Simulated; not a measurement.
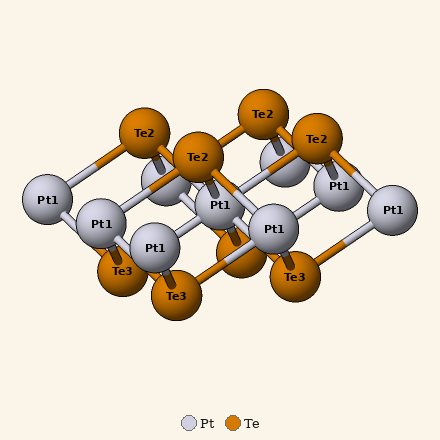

The system is a two-dimensional sheet of Te₂Pt of the 1T type (3 atoms in the cell); the picture shows the reference structure. The lattice constant and the thickness of a sheet are varied, nothing relaxed. The first coordinate is: lattice constant a of the sheet (both vectors scaled alike); the second: thickness: height of Te2 above Te3, all heights scaled alike. Grid: 7 × 7 points. Points are written as (first, second). All energies are given in meV/atom relative to the lowest grid point. Computed with DFT PBE+D3(BJ), scalar-relativistic, plane waves, PAW. Settings: cutoff 420 eV, k-mesh 9×9×1, gaussian smearing 0.02 eV, no spin polarisation.

Its coordinates:

```xyz
3
Lattice="3.9730 0.0000 0.0000 -1.9865 3.4407 0.0000 0.0000 0.0000 32.0000" Properties=species:S:1:pos:R:3 pbc="T T T"
Pt    0.0000    0.0000   16.0000
Te    0.0000    2.2938   17.4085
Te    1.9865    1.1469   14.5915
```

Range: lattice constant a of the sheet (both vectors scaled alike) from 3.735 to 4.212 Å; thickness: height of Te2 above Te3, all heights scaled alike from 2.597 to 3.036 Å.

**Predict the map.**

The lowest grid point is at (3.973 Å, 2.817 Å). It is the only kind of minimum in the scanned range. The highest grid point, (3.735 Å, 2.597 Å), lies 377 meV/atom above the lowest. Round the minimum the valley is strongly tilted: raising the first coordinate shifts the best value of the second coordinate downwards (coupling k₁₂/√(k₁₁k₂₂) about 0.6).

```csv
"second ↓, first →",3.735,3.814,3.894,3.973,4.053,4.132,4.212
3.036,91,42,26,40,82,144,225
2.963,108,42,13,18,52,108,185
2.890,135,52,10,5,30,79,150
2.817,173,73,17,0,15,57,122
2.744,226,107,35,5,10,43,101
2.670,294,154,65,21,13,37,87
2.597,377,215,107,47,27,40,81
```

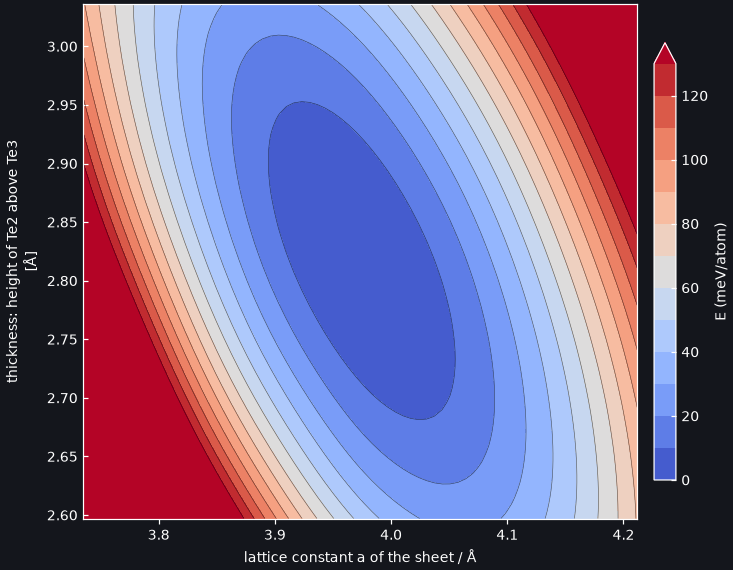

In the figure: filled contours, one colour for all values above the top of the scale. Between grid points the surface is interpolated.

Time for the 49 points that were run: 7.7 min on 1 thread of Arm Neoverse V2, on a shared host.
